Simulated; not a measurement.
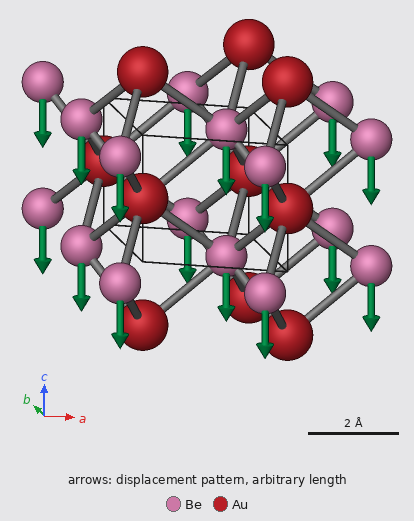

The lowest optical mode of solid BeAu (a generated structure), space group P-6m2 (No. 187), at the zone centre. The green arrows are the displacements of the atoms (eigenvector over the root of the mass), of arbitrary overall length and sign. The picture is a ball-and-stick view of the cell of the calculation, seen slightly off an axis.

Theory: DFT PBE, scalar-relativistic, plane waves, PAW. Set-up: plane-wave cutoff 420 eV; k-point mesh 18 × 18 × 20; occupations fermi dirac; smearing width 0.15 eV; no spin polarisation.

The frequencies depend somewhat on the k-mesh and the smearing.

Is this crystal at a minimum with respect to the drawn distortion?

Yes: this softest mode has a real frequency, and so have all others here. That speaks for this wave vector alone: the rest of the zone isn't judged here. This is the A₂″ mode at 332 cm⁻¹, the lowest optical level, infrared-active by symmetry. The Au atoms hardly move; the Be sublattice moves as a whole against them, along c; the kinetic energy is shared as Be 96 %, Au 4 %. In this calculation the crystal has no gap, so free carriers would screen its infrared response.

The PBE phonon run behind this took 2.2 min on one thread of Arm Neoverse V2, with a peak memory of 1.2 GiB. Launch command: `dft run input.yaml --threads 1 --pin off --max-ram 2560MiB --backend cpu --events-out ev --progress --plain --runs-dir out`. The host was shared with other jobs. The program was a development build.
